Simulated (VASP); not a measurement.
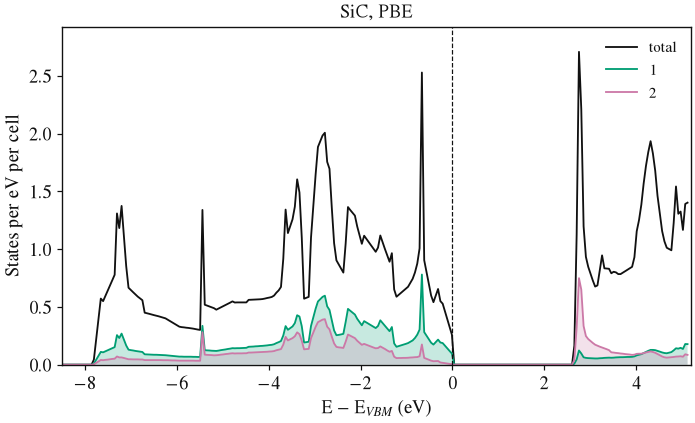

Density of states. Energies are counted from the top of the valence band. The partial curves are projected inside the PAW spheres; the rest of the total lies in parts that aren't drawn and between the spheres.

Structure: a single layer of SiC, 2 atoms in the cell.

VASP 6.6.1; PBE with D3(BJ) dispersion, VASP PAW PBE potentials, release 64 (C, Si), no spin polarisation, no spin-orbit coupling, 9×9×1 k mesh in the self-consistent step, 520 eV cutoff, Gaussian smearing of 0.02 eV.

The numbered curves are projections. Which is which? The candidates: C p, Si p.

Answer. 1 is C p; 2 is Si p.

Is there a gap at the Fermi level, and how wide?

Answer. There is a gap; over the k points computed it is 2.61 eV.

The density of states was taken on a 14×14×1 mesh with the tetrahedron method. LDA, GGA and most meta-GGA functionals understate gaps.

The VASP run behind this (2 atoms in its input) took 52 s of wall time on one MPI rank of AMD EPYC 9R45 (Zen 5). Command: `mpirun -np 1 vasp_std > vasp.out`. The host was shared with other jobs, which can slow a run.
